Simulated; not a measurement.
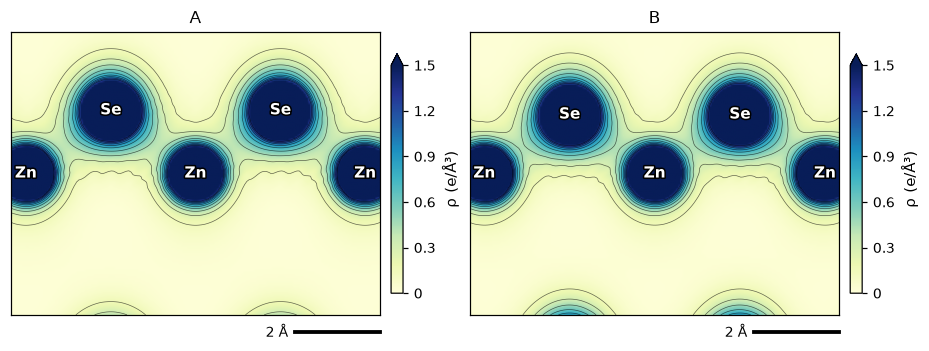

ZnSe. The valence electron density of two cells that differ in size and shape, on the (011̄) plane of each (indices in the axes of the calculation cell), at one length scale and on one colour scale: A has 23.5 Å³ an atom and B 22.3.

The calculation used an electronic-structure code, DFT, r2SCAN, plane waves, PAW.

In a PAW calculation such maps are meaningful between the atoms, not at the nuclei.

The larger cell:

```cif
data_structure
_symmetry_space_group_name_H-M 'P 1'
_symmetry_Int_Tables_number 1
_cell_length_a 3.9894
_cell_length_b 3.9894
_cell_length_c 4.2059
_cell_angle_alpha 58.188
_cell_angle_beta 58.188
_cell_angle_gamma 63.624
_cell_volume 47.04
loop_
_atom_site_label
_atom_site_type_symbol
_atom_site_fract_x
_atom_site_fract_y
_atom_site_fract_z
_atom_site_occupancy
Zn1 Zn 0.00000 0.00000 0.00000 1
Se1 Se 0.25000 0.25000 0.25000 1
```

The smaller cell: a = 4.006 Å, b = 3.966 Å, c = 3.966 Å, α = 60.67°, β = 59.67°, γ = 59.67°.

Question: What changes from the larger cell to the smaller?

Answer: From the larger cell to the smaller, the shortest Zn–Se contact goes from 2.49 to 2.44 Å, and the density at its midpoint from 0.44 to 0.48 e/Å³; the pressure goes from −2.3 to 1.4 GPa; the Kohn–Sham gap goes from 1.5 eV to 1.9 eV.

Timing: two timed runs behind this (r2SCAN single point; inputs of 2 atoms) took 11 s of wall time each, on 4 threads of Intel Xeon at 2.5 GHz (Skylake/Cascade Lake). Launch command: `dft run input.yaml --threads 4 --pin off --max-ram 4608MiB --backend cpu --events-out ev --progress --plain --runs-dir out`. The hosts were shared with other jobs. The program was a development build.
